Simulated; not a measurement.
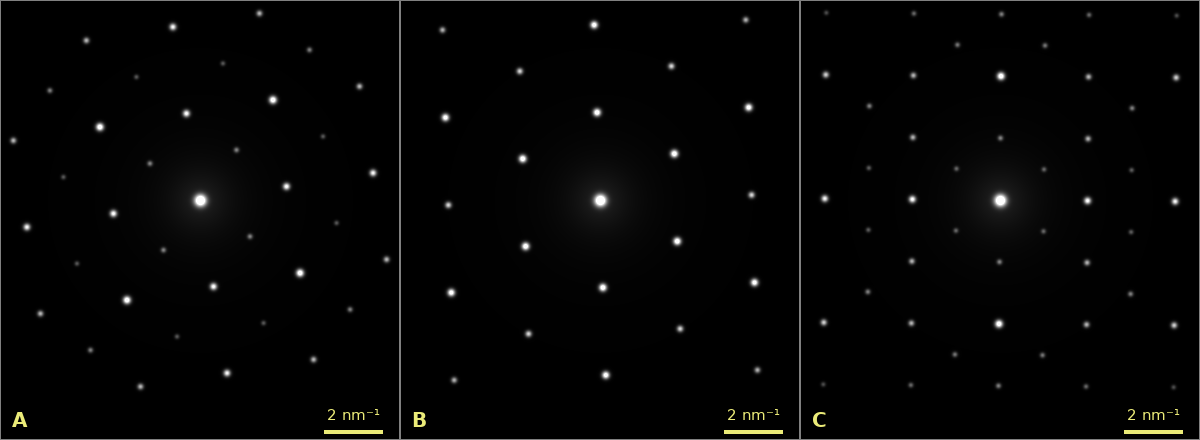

Computed electron diffraction patterns, 200 kV, single scattering only, B = 0.5 Å².

All three come from K3GaF6, space group Fm-3m (No. 225), a = 9.23 Å. Structure: the geometry relaxed (final pressure about -3.1 GPa) with DFT, PAW plane waves, pbe; the starting structure was generated, so it need not be a known form of this composition.

| atom | site | symmetry | x | y | z |
| --- | --- | --- | --- | --- | --- |
| K | 8c | -43m | 0.2500 | 0.2500 | 0.7500 |
| K | 4a | m-3m | 0.0000 | 0.0000 | 0.0000 |
| Ga | 4b | m-3m | 0.5000 | 0.0000 | 0.0000 |
| F | 24e | 4m.m | 0.7112 | 0.0000 | 0.0000 |

> Assign the zone axes [001], [110], [111] to A, B and C.

A is [001]: square net of 2 0 0 at d = 4.61 Å and 0 2 0 at d = 4.61 Å, at 90.0°. B is [111]: hexagonal net of -2 2 0 at d = 3.26 Å and -2 0 2 at d = 3.26 Å, at 60.0°. C is [110]: centred rectangular net of -1 1 -1 (weak) at d = 5.33 Å and -1 1 1 (weak) at d = 5.33 Å, at 70.5°.

Run time: the run behind this (10 atoms in its input) took 33 s (wall time) on 2 threads of Arm Neoverse V2. Launch command: `dft run input.yaml --threads 2 --pin off --max-ram 3584MiB --backend cpu --events-out ev --progress --plain --runs-dir out`. The host was shared, and the program was a development build.
